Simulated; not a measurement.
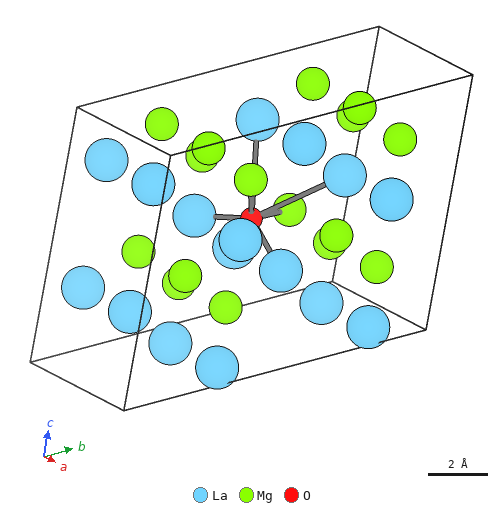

A defect cell of composition La16Mg16O, before the relaxation. Style: ball-and-stick. Shown: the cell of the calculation, reduced to other axes (origin shifted), slightly off an axis. Lengths and directions refer to the drawn axes.

Atoms near the defect were shaken at random by about 0.05 Å in each direction, so part of the fall in energy undoes that.

Computed with an electronic-structure code, DFT r2SCAN, scalar-relativistic, plane waves, PAW.

The input:
```yaml
crystal:
  lattice:
    - [-7.9601043644, 7.9601043644, 0.0]
    - [-7.9601043644, 0.0, 7.9601043644]
    - [0.0, 7.9601043644, 7.9601043644]
  atoms:
    - { symbol: La, position: [0.5, 0.5, 0.0] }
    - { symbol: La, position: [0.5, 0.5, 0.5] }
    - { symbol: La, position: [0.25, 0.25, 0.75] }
    - { symbol: La, position: [0.0, 0.5, 0.0] }
    - { symbol: La, position: [0.5, 0.0, 0.0] }
    - { symbol: La, position: [0.25, 0.25, 0.25] }
    - { symbol: La, position: [0.0, 0.5, 0.5] }
    - { symbol: La, position: [0.5, 0.0, 0.5] }
    - { symbol: La, position: [0.75, 0.25, 0.75] }
    - { symbol: La, position: [0.25, 0.75, 0.75] }
    - { symbol: La, position: [-0.0025120375, -0.0072900968, 0.0047397964] }
    - { symbol: La, position: [0.7523427751, 0.2483010808, 0.2494746876] }
    - { symbol: La, position: [0.25, 0.75, 0.25] }
    - { symbol: La, position: [0.0, 0.0, 0.5] }
    - { symbol: La, position: [0.75, 0.75, 0.75] }
    - { symbol: La, position: [0.75, 0.75, 0.25] }
    - { symbol: Mg, position: [0.625, 0.625, 0.625] }
    - { symbol: Mg, position: [0.625, 0.625, 0.125] }
    - { symbol: Mg, position: [0.375, 0.375, 0.375] }
    - { symbol: Mg, position: [0.125, 0.625, 0.625] }
    - { symbol: Mg, position: [0.625, 0.125, 0.625] }
    - { symbol: Mg, position: [0.375, 0.375, 0.875] }
    - { symbol: Mg, position: [0.125, 0.625, 0.125] }
    - { symbol: Mg, position: [0.625, 0.125, 0.125] }
    - { symbol: Mg, position: [0.875, 0.375, 0.375] }
    - { symbol: Mg, position: [0.375, 0.875, 0.375] }
    - { symbol: Mg, position: [0.125, 0.125, 0.625] }
    - { symbol: Mg, position: [0.875, 0.375, 0.875] }
    - { symbol: Mg, position: [0.375, 0.875, 0.875] }
    - { symbol: Mg, position: [0.1273004811, 0.1279177096, 0.1284928596] }
    - { symbol: Mg, position: [0.8800796289, 0.8682364316, 0.3740826974] }
    - { symbol: Mg, position: [0.875, 0.875, 0.875] }
    - { symbol: O, position: [0.9299132295, 0.0619609026, 0.1942897668] }
basis:
  ecutwfc: 500
  xc_grid: 3
kpoints:
  mp_grid: { grid: [2, 2, 2], shift: [0.0, 0.0, 0.0] }
hamiltonian:
  xc: r2scan
scf:
  occupations: { method: gaussian, width: 0.05 }
output:
  forces: true
  stress: false
  eigenvalues: true
  write_density: true
  write_potential: true
  elf: true
  volumetric_format: npy
relax:
  adjacent_minimum: "off"
  f_tol: 0.03
  max_steps: 40
```

Launched with:
```bash
dft run input.yaml --threads 8 --pin off --max-ram 14336MiB --backend cpu --events-out ev --progress --plain --runs-dir out
```

> Where does the relaxation end?

O33 moves most: 0.98 Å along [−1 1 1]. Largest moves by element: O 0.98 Å, La 0.21 Å, Mg 0.13 Å. The lattice vectors keep their values. Some distances before and after: La13–O33 3.621 → 2.627 Å, La14–O33 3.566 → 2.627 Å, La12–O33 2.156 → 2.627 Å, La11–O33 2.277 → 2.626 Å. Bond angles that change, for instance: Mg30–O33–Mg31 125.3° → 180.0°, La11–O33–La12 127.9° → 90.0°, La12–O33–Mg31 106.6° → 90.0°. Over 8 geometry steps the energy falls by 0.962 eV per cell of the calculation. Largest force component: 1.7 eV/Å at the start, 0.002 eV/Å at the end. The run took 7.1 min on 8 threads of Arm Neoverse V2 (shared host), peak memory 11 GiB.

The structure at the end:

```
La Mg O
1.0
    -7.96010    7.96010    0.00000
    -7.96010    0.00000    7.96010
     0.00000    7.96010    7.96010
La Mg O
16 16 1
Direct
  0.49788 0.50161 0.99721
  0.49815 0.50151 0.49986
  0.24711 0.25069 0.74498
  0.99309 0.50509 0.99914
  0.50156 0.99601 0.99958
  0.24734 0.25068 0.25371
  0.00320 0.49773 0.49790
  0.49473 0.00687 0.49742
  0.74692 0.25301 0.74820
  0.24932 0.74991 0.74873
  0.99821 0.00146 0.01516
  0.76464 0.23462 0.24878
  0.23165 0.76826 0.24832
  0.99799 0.00152 0.48191
  0.74900 0.75238 0.75204
  0.74878 0.75240 0.24330
  0.62572 0.62959 0.62074
  0.61561 0.61831 0.13126
  0.38074 0.38449 0.36576
  0.12345 0.62687 0.62287
  0.62322 0.12679 0.62350
  0.37054 0.37330 0.87631
  0.12316 0.62685 0.12352
  0.62362 0.12695 0.12279
  0.87290 0.37628 0.37348
  0.37258 0.87627 0.37409
  0.11554 0.11838 0.63134
  0.87248 0.37614 0.87423
  0.37287 0.87628 0.87349
  0.12876 0.13247 0.11779
  0.86753 0.87044 0.37931
  0.88070 0.88451 0.86586
  0.99814 0.00146 0.24851
```

The end point in the same view:

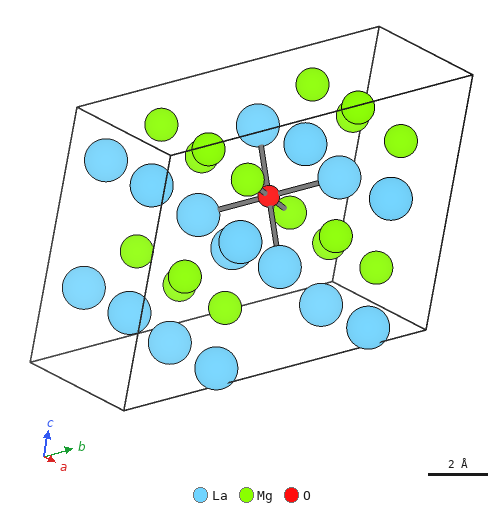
